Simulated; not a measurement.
**Geometry relaxation of NaBH4 (part 1 of 3)**

- system: NaBH4 (P1, 6 atoms in the cell)
- method: DFT, PBEsol, plane waves, PAW, no spin polarisation

The structure was built on a prototype by a generator; it need not be a known phase. Figures and captions count atoms from 1; the log counts them from 0 in places.

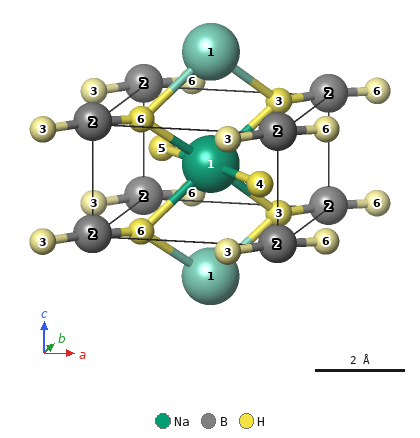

Fig. 1: The input geometry (ball-and-stick view of the cell of the calculation, seen slightly off an axis; neighbours outside the cell are drawn fainter; atoms are numbered from 1 in the order of the input).

## Summary

```json
{"quantity": "outcome", "value": "converged"}
{"quantity": "space group (tolerance 0.01 Å)", "value": "P1 (1)"}
{"quantity": "electrons treated", "value": "16"}
{"quantity": "free energy", "value": "−1692.8281 eV"}
{"quantity": "Fermi energy", "value": "1.809 eV"}
{"quantity": "gap on the k-point mesh", "value": "5.95 eV"}
{"quantity": "pressure", "value": "0.01 GPa"}
{"quantity": "final volume", "value": "55.84 Å³"}
{"quantity": "largest force (length of the vector) at the end", "value": "0.006 eV/Å"}
{"quantity": "final cell", "value": "a = 4.214 Å, b = 4.220 Å, c = 4.199 Å, α = 62.58°, β = 117.21°, γ = 117.61°"}
{"quantity": "hardware", "value": "2 threads of AMD EPYC (Zen 3), 189 GiB of memory available, shared host"}
{"quantity": "wall time", "value": "3.6 min (CPU time 5.1 min)"}
{"quantity": "peak memory", "value": "0.4 GiB"}
```

## Input
```yaml
crystal:
  lattice:
    - [3.085522566, -2.9753354467, -0.0099564811]
    - [3.1176577044, 3.0081572131, 0.0157938892]
    - [0.0024171452, 0.0108905028, 2.5825599416]
  atoms:
    - { symbol: Na, position: [0.4990018414, 0.5025808059, 0.5191355894] }
    - { symbol: B, position: [-0.0038295395, 0.0096810522, 0.0209164585] }
    - { symbol: H, position: [0.7880404126, 0.7886780658, 0.0084212948] }
    - { symbol: H, position: [0.8668702376, 0.1351706735, 0.4980623892] }
    - { symbol: H, position: [0.140892644, 0.8454594646, 0.5151098723] }
    - { symbol: H, position: [0.2031273807, 0.2111646936, -0.0080113776] }
kpoints:
  mp_grid: { grid: [4, 4, 6] }
hamiltonian:
  xc: pbesol
scf:
  occupations: { method: fermi_dirac, width: 0.05 }
relax:
  f_tol: 0.01
  cell: {}
  max_steps: 120
output:
  write_density: true
  write_potential: true
  elf: true
  volumetric_format: npy
```

Run as:
```bash
dft run input.yaml --threads 2 --pin off --max-ram 2211MiB --backend cpu --events-out ev --progress --plain --runs-dir out
```

## What the program printed
```
Engine: dft, x86_64-unknown-linux-gnu
Pseudopotentials: kind: paw
Pseudopotential: Na, paw, valence charge 9, recommended cutoff 420 eV (normal), Na.paw
Pseudopotential: B, paw, valence charge 3, recommended cutoff 420 eV (normal), B.paw
Pseudopotential: H, paw, valence charge 1, recommended cutoff 420 eV (normal), H.paw
Functional definition: PBEsol
  exchange = pbesol_x
  correlation = pbesol_c
Crystal: 6 atoms, lattice volume = 47.926 Å³
Basis set: ecut = 420 eV, 943 PW (Γ), exchange–correlation on 60×60×36 points (8 copies of the dense FFT grid, shifted against one another)
Bands: 14, of which v1, the nominal top of the filled ones, is band 8 counted from 1 (7 counted from 0)
Symmetry: 1 space group operations
Space group: P1 (ITA 1), of the structure as read, at distance tolerance 3.6e-5 Å
k-points: 52 of 96 (time reversal used)
Non-local potential: Na, projectors of the file, l = 0: 3, l = 1: 2, l = 2: 1
Non-local potential: B, projectors of the file, l = 0: 2, l = 1: 2, l = 2: 1
Non-local potential: H, projectors of the file, l = 0: 2, l = 1: 1
PAW form: soft (Blöchl's): semilocal exchange-correlation on the pseudo side does not see the compensation charge
PAW frozen core: Na, regenerated for the run's functional, and the local potential with it (the file was generated under x = pbe(κ = 0.804, μ = 0.2195149727645171), c = pbe(β = 0.06672455060314922))
PAW frozen core: B, regenerated for the run's functional, and the local potential with it (the file was generated under x = pbe(κ = 0.804, μ = 0.2195149727645171), c = pbe(β = 0.06672455060314922))
PAW one-centre angular grid: Na, 110 points (default); XC on 64 Gauss nodes
PAW one-centre angular grid: B, 110 points (default); XC on 64 Gauss nodes
PAW one-centre angular grid: H, 110 points (default); XC on 64 Gauss nodes
Initial density: superposition of atomic densities (neutral atoms: chi_scale 0, normalization atom), corrected by the library's trained network
Initial wavefunctions: pseudopotential atomic-orbital guess
Functional: x = pbesol(κ = 0.804, μ = 0.12345679012345678), c = pbesol(β = 0.046)
SCF iter   1: F=—  HF=-1689.538818 eV  |F-HF|=—  |Δ(HF+E_count)|=         —  Δρ=8.58e-3  dr2=4.56e-2  ethr=1.77e-3  ⟨swp⟩=5.5  Hψ=3885  notcnv=0  defer=19
preconditioner: auto → none  [insulator: Δε(μ)=0.415 eV  Ē_g=11.805 eV  σ=0.050 eV  W_gap=0.97  n_scr=8 (ndim 8)  ℏωp=15.2 eV  f_vac=0.000  D(μ)=0.01/eV (n_scr^D=0)  ε∞_Penn≈2.7]
SCF iter   2: F=—  HF=-1689.525104 eV  |F-HF|=—  |Δ(HF+E_count)|=   1.37e-2  Δρ=2.69e-3  dr2=3.62e-3  ethr=2.85e-4  ⟨swp⟩=2.1  Hψ=1409  notcnv=0  defer=69
SCF iter   3: F=—  HF=-1689.524278 eV  |F-HF|=—  |Δ(HF+E_count)|=   8.26e-4  Δρ=1.00e-3  dr2=4.86e-4  ethr=2.26e-5  ⟨swp⟩=2.0  Hψ=849  notcnv=0  defer=69
SCF iter   4: F=—  HF=-1689.524257 eV  |F-HF|=—  |Δ(HF+E_count)|=   2.13e-5  Δρ=2.49e-4  dr2=1.64e-5  ethr=3.03e-6  ⟨swp⟩=2.3  Hψ=837  notcnv=0  defer=69
SCF iter   5: F=—  HF=-1689.524248 eV  |F-HF|=—  |Δ(HF+E_count)|=   9.24e-6  Δρ=2.93e-5  dr2=2.36e-7  ethr=1.03e-7  ⟨swp⟩=2.5  Hψ=868  notcnv=0  defer=69
SCF iter   6: F=-1689.524248 eV  HF=-1689.524248 eV  |F-HF|=1.19e-8  |Δ(HF+E_count)|=   3.19e-7  Δρ=5.82e-6  dr2=2.31e-8  ethr=6.25e-10  ⟨swp⟩=8.2  Hψ=3374  notcnv=0
SCF 1 converged in 6 iterations: F = -1689.524248 eV  dr2 = 2.31e-8
  greatest PAW one-centre occupation: 0.999 electrons in one spin orbital (limit 2), on the Na atom at site 0 (counted from 0), in its partial waves of l = 0
relax step   1: F+E_penalty+E_count = -1689.52424792 eV  Δ(F+E_penalty+E_count) = +0.000e0 eV  max|allowed force component| = 9.383e-1 eV/Å  Δτ_max = 0.0000 Å  P = -0.541 GPa  Ω = 47.926 Å³  (6 SCF iters, dr2 threshold 1.00e-7 eV, accepted)
Crystal: 6 atoms, lattice volume = 48.289 Å³
Basis set: ecut = 420 eV, 959 PW (Γ), exchange–correlation on 60×60×36 points (8 copies of the dense FFT grid, shifted against one another)
Initial density: handed on by an earlier stage of this run
Initial wavefunctions: those handed on with the density
iter 1 solved again at ethr=1.97e-4 eV; its pass at ethr=3.10e-3 eV (dr2=3.15e-2 eV) is discarded
SCF iter   1: F=—  HF=-1689.631115 eV  |F-HF|=—  |Δ(HF+E_count)|=         —  Δρ=8.94e-3  dr2=3.19e-2  ethr=1.97e-4  ⟨swp⟩=1.3  Hψ=5018  notcnv=0
preconditioner: auto → none  [insulator: Δε(μ)=0.759 eV  Ē_g=11.841 eV  σ=0.050 eV  W_gap=1.00  n_scr=8 (ndim 8)  ℏωp=15.1 eV  f_vac=0.000  D(μ)=0.00/eV (n_scr^D=0)  ε∞_Penn≈2.6]
SCF iter   2: F=—  HF=-1689.621619 eV  |F-HF|=—  |Δ(HF+E_count)|=   9.50e-3  Δρ=3.35e-3  dr2=3.32e-3  ethr=1.97e-4  ⟨swp⟩=2.7  Hψ=1191  notcnv=0
SCF iter   3: F=—  HF=-1689.620983 eV  |F-HF|=—  |Δ(HF+E_count)|=   6.36e-4  Δρ=1.02e-3  dr2=5.15e-4  ethr=2.08e-5  ⟨swp⟩=2.2  Hψ=889  notcnv=0
SCF iter   4: F=—  HF=-1689.620844 eV  |F-HF|=—  |Δ(HF+E_count)|=   1.39e-4  Δρ=3.30e-4  dr2=2.22e-5  ethr=3.22e-6  ⟨swp⟩=2.1  Hψ=873  notcnv=0
SCF iter   5: F=—  HF=-1689.620848 eV  |F-HF|=—  |Δ(HF+E_count)|=   3.55e-6  Δρ=5.51e-5  dr2=9.12e-7  ethr=1.38e-7  ⟨swp⟩=1.4  Hψ=783  notcnv=0
SCF iter   6: F=-1689.620848 eV  HF=-1689.620848 eV  |F-HF|=3.03e-9  |Δ(HF+E_count)|=   6.33e-8  Δρ=1.11e-5  dr2=3.86e-8  ethr=3.75e-9  ⟨swp⟩=8.3  Hψ=3530  notcnv=0
SCF 2 converged in 6 iterations: F = -1689.620848 eV  dr2 = 3.86e-8
  Residual-converged pass: ⟨swp⟩=1.0  Hψ=936  notcnv=0  max |occ|·‖R‖ = 7.0e-9 eV (tolerance 1.0e-8 eV)  dr2=3.86e-8  dr2_onsite=3.98e-10  max |Δocc| = 6.5e-14
relax step   2: F+E_penalty+E_count = -1689.62084811 eV  Δ(F+E_penalty+E_count) = -9.660e-2 eV  max|allowed force component| = 1.744e0 eV/Å  Δτ_max = 0.0703 Å  P = -0.411 GPa  Ω = 48.289 Å³  energy of the carried Pulay correction = -4.401e-4 eV  (6 SCF iters, dr2 threshold 6.00e-7 eV, accepted)
[... from here on the SCF iterations and repeated set-up lines of each step are left out, up to the last step ...]
SCF 3 converged in 6 iterations: F = -1689.785885 eV  dr2 = 7.52e-8
relax step   3: F+E_penalty+E_count = -1689.78588457 eV  Δ(F+E_penalty+E_count) = -1.650e-1 eV  max|allowed force component| = 2.531e0 eV/Å  Δτ_max = 0.1980 Å  P = +3.036 GPa  Ω = 48.806 Å³  energy of the carried Pulay correction = -1.062e-3 eV  (6 SCF iters, dr2 threshold 6.00e-7 eV, accepted)
SCF 4 converged in 6 iterations: F = -1690.081160 eV  dr2 = 2.44e-8
relax step   4: F+E_penalty+E_count = -1690.08115994 eV  Δ(F+E_penalty+E_count) = -2.953e-1 eV  max|allowed force component| = 2.583e0 eV/Å  Δτ_max = 0.0771 Å  P = +3.290 GPa  Ω = 49.212 Å³  energy of the carried Pulay correction = -1.544e-3 eV  (6 SCF iters, dr2 threshold 6.00e-7 eV, accepted)
SCF 5 converged in 6 iterations: F = -1690.722440 eV  dr2 = 1.36e-7
relax step   5: F+E_penalty+E_count = -1690.72244018 eV  Δ(F+E_penalty+E_count) = -6.413e-1 eV  max|allowed force component| = 2.020e0 eV/Å  Δτ_max = 0.1247 Å  P = +4.091 GPa  Ω = 50.650 Å³  energy of the carried Pulay correction = -3.223e-3 eV  (6 SCF iters, dr2 threshold 6.00e-7 eV, accepted)
SCF 6 converged in 6 iterations: F = -1691.265079 eV  dr2 = 1.01e-8
relax step   6: F+E_penalty+E_count = -1691.26507915 eV  Δ(F+E_penalty+E_count) = -5.426e-1 eV  max|allowed force component| = 6.820e-1 eV/Å  Δτ_max = 0.1266 Å  P = +3.774 GPa  Ω = 52.092 Å³  energy of the carried Pulay correction = -4.859e-3 eV  (6 SCF iters, dr2 threshold 6.00e-7 eV, accepted)
SCF 7 converged in 6 iterations: F = -1691.620135 eV  dr2 = 1.23e-8
relax step   7: F+E_penalty+E_count = -1691.62013535 eV  Δ(F+E_penalty+E_count) = -3.551e-1 eV  max|allowed force component| = 8.522e-1 eV/Å  Δτ_max = 0.0708 Å  P = +0.828 GPa  Ω = 53.132 Å³  energy of the carried Pulay correction = -6.010e-3 eV  (6 SCF iters, dr2 threshold 6.00e-7 eV, accepted)
SCF 8 converged in 5 iterations: F = -1691.894118 eV  dr2 = 1.15e-7
relax step   8: F+E_penalty+E_count = -1691.89411766 eV  Δ(F+E_penalty+E_count) = -2.740e-1 eV  max|allowed force component| = 7.821e-1 eV/Å  Δτ_max = 0.0356 Å  P = +0.440 GPa  Ω = 53.307 Å³  energy of the carried Pulay correction = -6.202e-3 eV  (5 SCF iters, dr2 threshold 6.00e-7 eV, accepted)
SCF 9 converged in 5 iterations: F = -1692.129574 eV  dr2 = 4.58e-7
relax step   9: F+E_penalty+E_count = -1692.12957350 eV  Δ(F+E_penalty+E_count) = -2.355e-1 eV  max|allowed force component| = 3.487e-1 eV/Å  Δτ_max = 0.0222 Å  P = +0.701 GPa  Ω = 53.367 Å³  energy of the carried Pulay correction = -6.266e-3 eV  (5 SCF iters, dr2 threshold 6.00e-7 eV, accepted)
SCF 10 converged in 5 iterations: F = -1692.270320 eV  dr2 = 4.26e-8
relax step  10: F+E_penalty+E_count = -1692.27032018 eV  Δ(F+E_penalty+E_count) = -1.407e-1 eV  max|allowed force component| = 1.957e-1 eV/Å  Δτ_max = 0.0378 Å  P = +0.501 GPa  Ω = 53.253 Å³  energy of the carried Pulay correction = -6.143e-3 eV  (5 SCF iters, dr2 threshold 6.00e-7 eV, accepted)
SCF 11 converged in 6 iterations: F = -1692.321494 eV  dr2 = 8.10e-9
relax step  11: F+E_penalty+E_count = -1692.32149373 eV  Δ(F+E_penalty+E_count) = -5.117e-2 eV  max|allowed force component| = 6.674e-2 eV/Å  Δτ_max = 0.1076 Å  P = -0.133 GPa  Ω = 53.563 Å³  energy of the carried Pulay correction = -6.480e-3 eV  (6 SCF iters, dr2 threshold 6.00e-7 eV, accepted)
SCF 12 converged in 5 iterations: F = -1692.324486 eV  dr2 = 1.41e-7
relax step  12: F+E_penalty+E_count = -1692.32448608 eV  Δ(F+E_penalty+E_count) = -2.992e-3 eV  max|allowed force component| = 1.851e-2 eV/Å  Δτ_max = 0.0763 Å  P = +0.012 GPa  Ω = 53.428 Å³  energy of the carried Pulay correction = -6.333e-3 eV  (5 SCF iters, dr2 threshold 3.36e-7 eV, accepted)
SCF 13 converged in 5 iterations: F = -1692.324976 eV  dr2 = 1.54e-8
relax step  13: F+E_penalty+E_count = -1692.32497581 eV  Δ(F+E_penalty+E_count) = -4.897e-4 eV  max|allowed force component| = 9.774e-3 eV/Å  Δτ_max = 0.0273 Å  P = +0.013 GPa  Ω = 53.484 Å³  energy of the carried Pulay correction = -6.394e-3 eV  (5 SCF iters, dr2 threshold 2.14e-8 eV, accepted)
SCF 14 converged in 7 iterations: F = -1692.325043 eV  dr2 = 1.20e-11
relax step  14: F+E_penalty+E_count = -1692.32504325 eV  Δ(F+E_penalty+E_count) = -6.744e-5 eV  max|allowed force component| = 1.260e-2 eV/Å  Δτ_max = 0.0251 Å  P = -0.038 GPa  Ω = 53.505 Å³  energy of the carried Pulay correction = -6.417e-3 eV  (7 SCF iters, accepted)
SCF 15 converged in 5 iterations: F = -1692.324877 eV  dr2 = 3.06e-9
relax step  15: F+E_penalty+E_count = -1692.32487684 eV  Δ(F+E_penalty+E_count) = +1.664e-4 eV  max|allowed force component| = 2.206e-2 eV/Å  Δτ_max = 0.0089 Å  P = +0.049 GPa  Ω = 53.602 Å³  energy of the carried Pulay correction = -6.522e-3 eV  (5 SCF iters, dr2 threshold 9.92e-9 eV, rejected (line search))
SCF 16 converged in 6 iterations: F = -1692.325045 eV  dr2 = 2.84e-11
relax step  16: F+E_penalty+E_count = -1692.32504516 eV  Δ(F+E_penalty+E_count) = -1.906e-6 eV  max|allowed force component| = 4.219e-4 eV/Å  Δτ_max = 0.0047 Å  P = -0.001 GPa  Ω = 53.534 Å³  energy of the carried Pulay correction = -6.449e-3 eV  (6 SCF iters, accepted)
SCF 17 converged in 7 iterations: F = -1692.492089 eV  dr2 = 2.95e-11
relax step  17: F+E_penalty+E_count = -1692.49208947 eV  Δ(F+E_penalty+E_count) = -1.670e-1 eV  max|allowed force component| = 3.798e-2 eV/Å  Δτ_max = 0.0000 Å  P = +2.348 GPa  Ω = 53.534 Å³  stress off target by 6.19e0 GPa  SCF on the basis re-selected at this cell (its energy is not comparable with the rows above)  (7 SCF iters)
SCF 18 converged in 5 iterations: F = -1692.526446 eV  dr2 = 3.46e-8
relax step  18: F+E_penalty+E_count = -1692.52644608 eV  Δ(F+E_penalty+E_count) = -3.436e-2 eV  max|allowed force component| = 1.043e-2 eV/Å  Δτ_max = 0.0099 Å  P = +1.882 GPa  Ω = 54.692 Å³  energy of the carried Pulay correction = -1.269e-3 eV  (5 SCF iters, dr2 threshold 6.00e-7 eV, accepted)
SCF 19 converged in 5 iterations: F = -1692.566067 eV  dr2 = 1.20e-7
relax step  19: F+E_penalty+E_count = -1692.56606686 eV  Δ(F+E_penalty+E_count) = -3.962e-2 eV  max|allowed force component| = 1.370e-2 eV/Å  Δτ_max = 0.0392 Å  P = +1.390 GPa  Ω = 55.810 Å³  energy of the carried Pulay correction = -2.640e-3 eV  (5 SCF iters, dr2 threshold 6.00e-7 eV, accepted)
SCF 20 converged in 5 iterations: F = -1692.599996 eV  dr2 = 3.11e-7
relax step  20: F+E_penalty+E_count = -1692.59999606 eV  Δ(F+E_penalty+E_count) = -3.393e-2 eV  max|allowed force component| = 3.562e-2 eV/Å  Δτ_max = 0.0304 Å  P = +0.820 GPa  Ω = 57.709 Å³  energy of the carried Pulay correction = -5.315e-3 eV  (5 SCF iters, dr2 threshold 6.00e-7 eV, accepted)
SCF 21 converged in 5 iterations: F = -1692.617245 eV  dr2 = 1.68e-8
relax step  21: F+E_penalty+E_count = -1692.61724540 eV  Δ(F+E_penalty+E_count) = -1.725e-2 eV  max|allowed force component| = 4.175e-2 eV/Å  Δτ_max = 0.0436 Å  P = +0.344 GPa  Ω = 59.194 Å³  energy of the carried Pulay correction = -7.741e-3 eV  (5 SCF iters, dr2 threshold 6.00e-7 eV, accepted)
SCF 22 converged in 5 iterations: F = -1692.625894 eV  dr2 = 2.13e-7
relax step  22: F+E_penalty+E_count = -1692.62589377 eV  Δ(F+E_penalty+E_count) = -8.648e-3 eV  max|allowed force component| = 1.390e-2 eV/Å  Δτ_max = 0.0558 Å  P = -0.016 GPa  Ω = 59.681 Å³  energy of the carried Pulay correction = -8.605e-3 eV  (5 SCF iters, dr2 threshold 6.00e-7 eV, accepted)
SCF 23 converged in 6 iterations: F = -1692.634458 eV  dr2 = 1.04e-8
relax step  23: F+E_penalty+E_count = -1692.63445798 eV  Δ(F+E_penalty+E_count) = -8.564e-3 eV  max|allowed force component| = 3.920e-2 eV/Å  Δτ_max = 0.0781 Å  P = -0.227 GPa  Ω = 59.501 Å³  energy of the carried Pulay correction = -8.284e-3 eV  (6 SCF iters, dr2 threshold 2.45e-7 eV, accepted)
SCF 24 converged in 5 iterations: F = -1692.656497 eV  dr2 = 3.62e-7
relax step  24: F+E_penalty+E_count = -1692.65649726 eV  Δ(F+E_penalty+E_count) = -2.204e-2 eV  max|allowed force component| = 8.318e-2 eV/Å  Δτ_max = 0.1277 Å  P = -0.571 GPa  Ω = 57.828 Å³  energy of the carried Pulay correction = -5.500e-3 eV  (5 SCF iters, dr2 threshold 6.00e-7 eV, accepted)
SCF 25 converged in 6 iterations: F = -1692.692644 eV  dr2 = 1.87e-8
relax step  25: F+E_penalty+E_count = -1692.69264434 eV  Δ(F+E_penalty+E_count) = -3.615e-2 eV  max|allowed force component| = 8.777e-2 eV/Å  Δτ_max = 0.1552 Å  P = -0.362 GPa  Ω = 55.895 Å³  energy of the carried Pulay correction = -2.747e-3 eV  (6 SCF iters, dr2 threshold 6.00e-7 eV, accepted)
SCF 26 converged in 6 iterations: F = -1692.718206 eV  dr2 = 3.46e-8
relax step  26: F+E_penalty+E_count = -1692.71820612 eV  Δ(F+E_penalty+E_count) = -2.556e-2 eV  max|allowed force component| = 1.671e-1 eV/Å  Δτ_max = 0.1912 Å  P = -0.916 GPa  Ω = 54.253 Å³  energy of the carried Pulay correction = -7.616e-4 eV  (6 SCF iters, dr2 threshold 6.00e-7 eV, accepted)
SCF 27 converged in 5 iterations: F = -1692.730389 eV  dr2 = 1.41e-7
relax step  27: F+E_penalty+E_count = -1692.73038949 eV  Δ(F+E_penalty+E_count) = -1.218e-2 eV  max|allowed force component| = 1.581e-2 eV/Å  Δτ_max = 0.0510 Å  P = -0.037 GPa  Ω = 53.222 Å³  energy of the carried Pulay correction = +3.270e-4 eV  (5 SCF iters, dr2 threshold 6.00e-7 eV, accepted)
SCF 28 converged in 5 iterations: F = -1692.731341 eV  dr2 = 3.56e-8
relax step  28: F+E_penalty+E_count = -1692.73134072 eV  Δ(F+E_penalty+E_count) = -9.512e-4 eV  max|allowed force component| = 3.689e-2 eV/Å  Δτ_max = 0.0342 Å  P = -0.119 GPa  Ω = 52.938 Å³  energy of the carried Pulay correction = +6.086e-4 eV  (5 SCF iters, dr2 threshold 6.05e-8 eV, accepted)
SCF 29 converged in 5 iterations: F = -1692.726883 eV  dr2 = 4.71e-8
relax step  29: F+E_penalty+E_count = -1692.72688327 eV  Δ(F+E_penalty+E_count) = +4.457e-3 eV  max|allowed force component| = 8.832e-2 eV/Å  Δτ_max = 0.0330 Å  P = +0.040 GPa  Ω = 53.012 Å³  energy of the carried Pulay correction = +5.351e-4 eV  (5 SCF iters, dr2 threshold 8.51e-8 eV, rejected (line search))
SCF 30 converged in 7 iterations: F = -1692.731660 eV  dr2 = 1.47e-11
relax step  30: F+E_penalty+E_count = -1692.73166000 eV  Δ(F+E_penalty+E_count) = -3.193e-4 eV  max|allowed force component| = 2.274e-3 eV/Å  Δτ_max = 0.0168 Å  P = +0.007 GPa  Ω = 52.910 Å³  energy of the carried Pulay correction = +6.373e-4 eV  (7 SCF iters, accepted)
SCF 31 converged in 6 iterations: F = -1692.731711 eV  dr2 = 5.40e-11
relax step  31: F+E_penalty+E_count = -1692.73171072 eV  Δ(F+E_penalty+E_count) = -5.072e-5 eV  max|allowed force component| = 6.635e-3 eV/Å  Δτ_max = 0.0165 Å  P = +0.005 GPa  Ω = 52.908 Å³  energy of the carried Pulay correction = +6.391e-4 eV  (6 SCF iters, accepted)
SCF 32 converged in 7 iterations: F = -1692.779496 eV  dr2 = 4.83e-12
relax step  32: F+E_penalty+E_count = -1692.77949603 eV  Δ(F+E_penalty+E_count) = -4.779e-2 eV  max|allowed force component| = 5.894e-2 eV/Å  Δτ_max = 0.0000 Å  P = +0.746 GPa  Ω = 52.908 Å³  stress off target by 2.13e0 GPa  SCF on the basis re-selected at this cell (its energy is not comparable with the rows above)  (7 SCF iters)
SCF 33 converged in 5 iterations: F = -1692.794469 eV  dr2 = 6.03e-8
```
